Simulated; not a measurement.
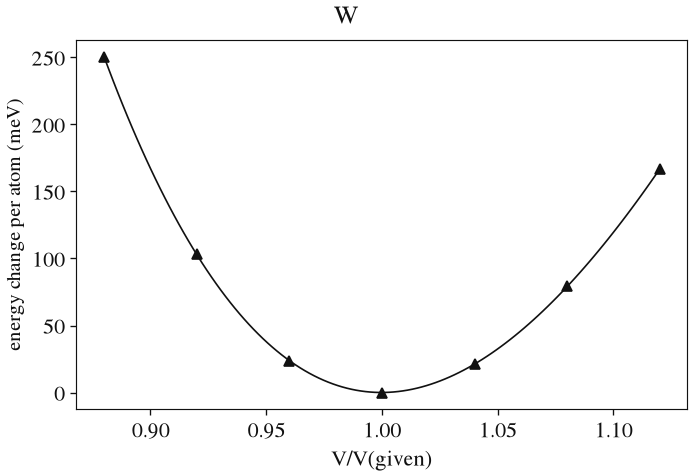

The figure shows the energy change per atom against V/V(given) for W, space group P6/mmm (No. 191).

Starting cell:
```
CELL_PARAMETERS angstrom
4.70146 0.00000 0.00000
-2.35073 4.07159 0.00000
0.00000 0.00000 2.61792
ATOMIC_POSITIONS crystal
W 0.00000 0.00000 0.00000
W 0.33333 0.66667 0.50000
W 0.66667 0.33333 0.50000
```

Computed with an electronic-structure code: plane-wave DFT, scalar-relativistic PAW made under PBE with cores redone for the functional, no dispersion; the given relaxed cell is scaled uniformly, energy at zero smearing counts from the unscaled cell, pressure at the given Fermi-Dirac smearing is positive in compression. Level: revPBE, no spin polarisation.

- wave cutoff: 420 eV
- smearing width: 0.1 eV
- k mesh: 9×9×13

V(given) is 16.70 Å³/atom.

From this curve and the settings, what does the calculation give for the pressure at the same points?

The pressure falls from 44.81 GPa at V/V(given) 0.88 to −23.90 GPa at 1.12, and changes sign near 1.00.

| V/V(given) | pressure (GPa) |
| --- | --- |
| 0.88 | 44.81 |
| 0.92 | 26.75 |
| 0.96 | 12.06 |
| 1.00 | 0.11 |
| 1.04 | −9.61 |
| 1.08 | −17.51 |
| 1.12 | −23.90 |

Time and hardware: 7 timed runs behind this (revPBE equation of state; inputs of 3 atoms) took 2.6 to 4.2 s of wall time each (median 4 s), on 2 threads of Arm Neoverse V1. The hosts were shared, so the times are rough. The program was a development build.
